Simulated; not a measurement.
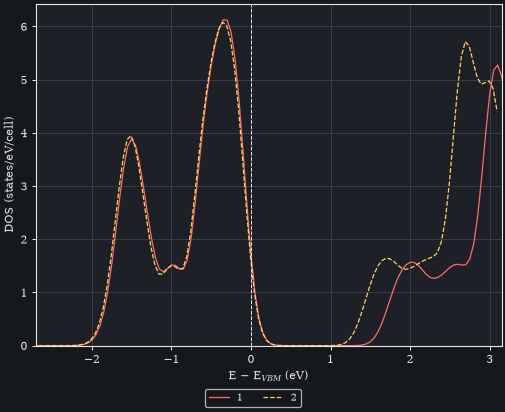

Total densities of states of YSb, space group Imm2 (No. 44), 2 atoms in the cell, zincblende type, shear (xy) strain +1.9%, by two methods on the same cell. The curves are built from the levels of the k mesh with Gaussians 0.3 eV wide, which also blur the band edges. Each is counted from its own valence-band top.

Which curve is which? The methods: PBE, r2SCAN.

1 is r2SCAN; 2 is PBE. r2SCAN gives a gap of 1.70 eV and PBE gives a gap of 1.40 eV.

Settings. r2SCAN: DFT, r2SCAN, plane waves, PAW, no spin polarisation, 6×6×6 k mesh, 500 eV cutoff. PBE: DFT, PBE, plane waves, PAW, no spin polarisation, 6×6×6 k mesh, 420 eV cutoff.

Spin-orbit coupling is left out, which matters for Sb.

Of two timed runs behind this (inputs of 2 atoms), the shorter took 1.4 s of wall time and the longer 3.1 s, on 4 threads of Intel Xeon Platinum 8559C (Emerald Rapids). The hosts were shared, and the program was a development build.
